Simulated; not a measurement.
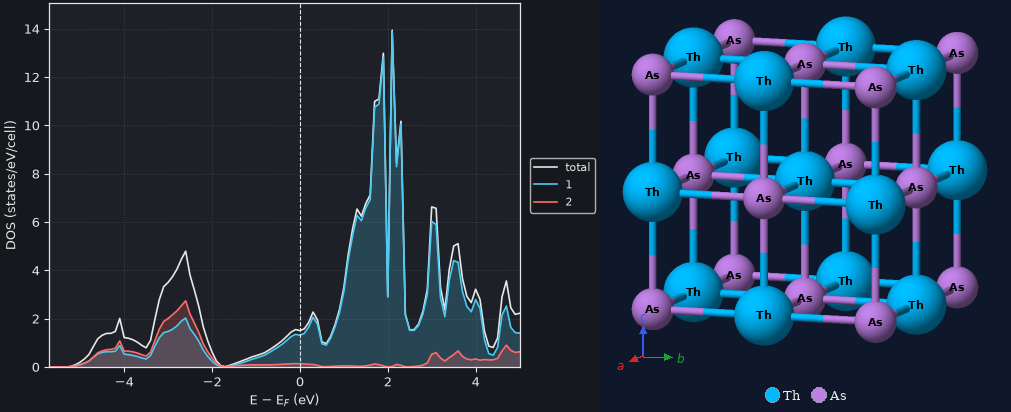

Density of states, beside the structure. Energies are counted from the Fermi level. The partial curves are projected on Löwdin-orthogonalised atomic shells.

The material is ThAs, space group Fm-3m, 2 atoms in the cell, rocksalt type.

Computed with an electronic-structure code: DFT PBE, scalar-relativistic, plane waves, PAW, no spin polarisation, 6×6×6 k mesh, 420 eV cutoff, Gaussian smearing of 0.05 eV.

Q: The numbered curves are projections. Which is which? The candidates: As, Th.

A: 1 is Th; 2 is As.

Q: Metal or insulator, and how many states lie at the Fermi level?

A: It is a metal. The density of states at the Fermi level is about 1.6 per eV and cell (mean within 0.25 eV), or 0.79 per atom.

Spin-orbit coupling is left out, which matters for Th.

Cost: a run of the PBE single point behind this (2 atoms in its input) took 0.71 s of wall time on 4 threads of Intel Xeon 6975P-C (Granite Rapids), with a peak memory of 0.39 GiB. The host was shared, so the time is rough. The program was a development build.
